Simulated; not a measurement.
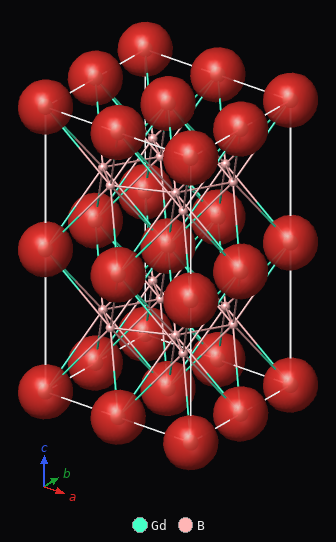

Figure 1: GdB2. Isosurface of the spin density (up minus down) at +0.8 e/Å³ (red), seen slightly off an axis. Sticks mark near contacts.

Space group P6/mmm; a generated structure, not necessarily the stable one; built by placing these elements on a known structure type; spin-polarised.

These are results of DFT PBE, scalar-relativistic, plane waves, PAW, not measurements.

In a PAW calculation such maps are meaningful between the atoms, not at the nuclei.

Q: Where is the spin, and how is it ordered?

A: The spin density sits on Gd: +7.0 μB (×8) in one cell of 24 atoms: parallel moments (a ferromagnetic arrangement) in this solution. The cell of the calculation (24 atoms) carries 57.9 μB of net spin moment.

The PBE single point behind this (24 atoms in its input) took 18 s on 8 threads of Arm Neoverse V1, with a peak memory of 1.9 GiB. The host was shared, so the time is rough. The program was a development build.
